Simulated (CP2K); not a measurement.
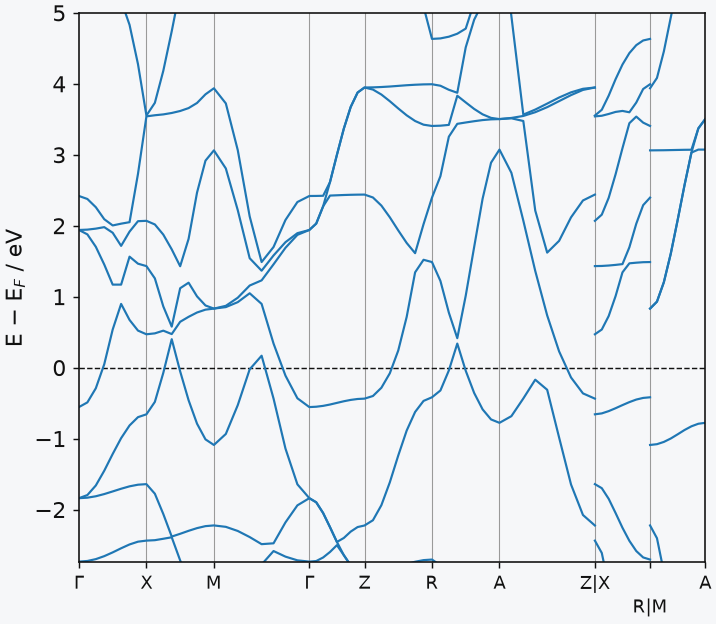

Band structure. Energies are counted from the Fermi level.

### Which Bravais lattice do the labels of the path belong to?

A primitive tetragonal lattice: the path Γ–X–M–Γ–Z–R–A–Z|X–R|M–A runs through the special points of its Brillouin zone.

The material is TiO, space group P4/mmm, 2 atoms in the cell; a = 3.009 Å, c = 3.680 Å (tetragonal axes).

Method: PBEsol, POTENTIAL_UZH Ti GTH-PBE-q12, O GTH-PBE-q6; TZVP-MOLOPT-PBE-GTH basis, no spin polarisation, no spin-orbit coupling, 9×9×7 k mesh, Fermi-Dirac smearing of 0.05 eV (CP2K 2026.2).

### Metal, semiconductor or insulator?

A metal: bands cross the Fermi level along this path.

### Which levels at R lie nearest to the Fermi level?

At R the nearest levels lie 0.41 eV below and 1.49 eV above the Fermi level.

The potentials were made for another functional. The basis of atomic orbitals isn't converged, which shifts gaps and empty levels. Semilocal functionals often make such compounds metallic where correlation or magnetic order opens a gap, which also shifts bond lengths. The cell was built by a generator and needn't be a form met in nature. Bands are joined in order of energy, so crossings between the computed points show as kinks or gaps.

Timing: the PBEsol band structure behind this (2 atoms in its input) took 38 s of wall time on one thread of Arm Neoverse V2. Command: `OMP_NUM_THREADS=1 cp2k.psmp -i tio_bands.inp -o tio_bands.out`. The host was shared, so the time is rough.
